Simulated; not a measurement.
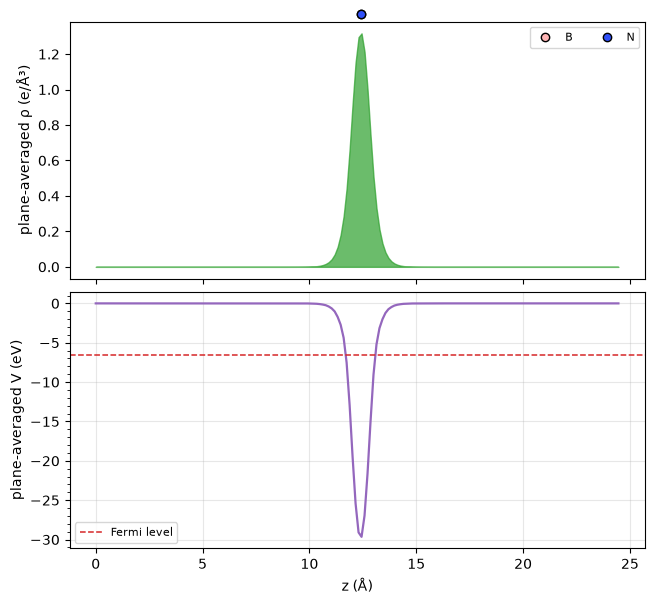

Figure 1: BN (slab). Plane average of the electrostatic potential (local pseudopotential plus Hartree) felt by an electron and of the valence electron density across the slab. Circles mark the heights of the atoms.

Started from the honeycomb monolayer prototype, which need not be the ambient phase; changed on purpose from its base cell (uniaxial x strain -3.0%).

All numbers below come from DFT, HSE06, plane waves, PAW.

```
B N
1.0
     2.42507    0.00000    0.00000
    -1.21253    2.16512    0.00000
     0.00000    0.00000   24.60000
B N
1 1
Cartesian
  0.0000 1.4484 8.1999
  1.2125 0.7168 8.1999
```

How far above the Fermi level of the calculation is the vacuum level?

Answer. 6.5 eV. The slab has a gap, so where the Fermi level lies in it, or at its edge, is a convention, and this isn't a work function in the metallic sense.

What are the slab's thickness and the vacuum gap?

Answer. The outermost nuclei are 0.0 Å apart, in 1 atomic plane; the rest of the cell's height, 24.6 Å, is vacuum.

Time and hardware: the HSE06 single point behind this (2 atoms in its input) took 30 s of wall time on one NVIDIA H100 GPU, with 2 threads of AMD EPYC 7R13 (Zen 3). The host was shared with other jobs. The program was a development build.
